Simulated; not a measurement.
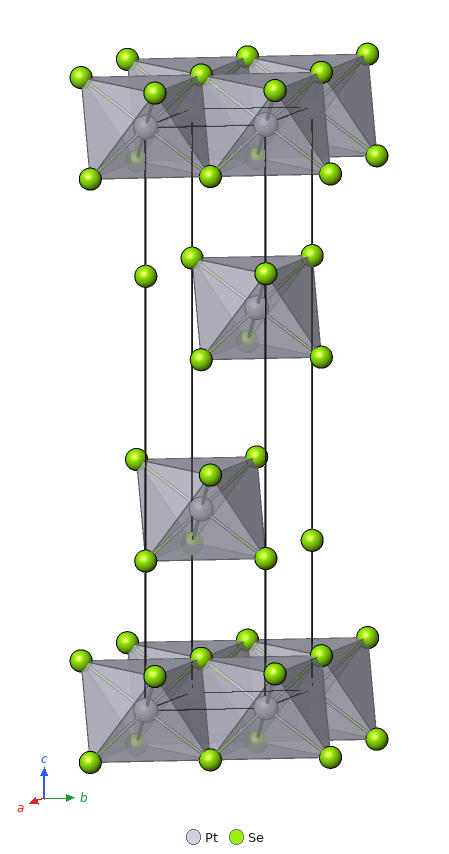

Drawn in the polyhedral manner and seen slightly off an axis. The wireframe shows the conventional unit cell. Some neighbours outside the box are added.

PtSe2, space group R-3m (No. 166), a = 3.61 Å, b = 3.61 Å, c = 17.64 Å, α = 90.00°, β = 90.00°, γ = 120.00°.

Calculation details: DFT, r2SCAN, plane waves, PAW; plane-wave cutoff 500 eV, k-points about 0.25 Å⁻¹ apart, no spin polarisation.

Does it come out as a metal, or with a gap?

Answer. A semiconductor at this level, with a gap of 0.61 eV, indirect; the smallest direct gap is 1.08 eV.

How far is the cell from zero pressure?

Answer. The computed pressure is 3.9 GPa (compressed: it would expand). The stress isn't hydrostatic: its largest component is 5.2 GPa in size.

It derives from a structure type filled with these elements by a generator (whether the compound takes this form wasn't checked). The cell was then strained or its atoms displaced on purpose. The program was used for an electronic-structure calculation on it.

Time and hardware: the r2SCAN single point behind this (3 atoms in its input) needed 5.5 s of wall time on 4 threads (processor not recorded). The program was a development build.
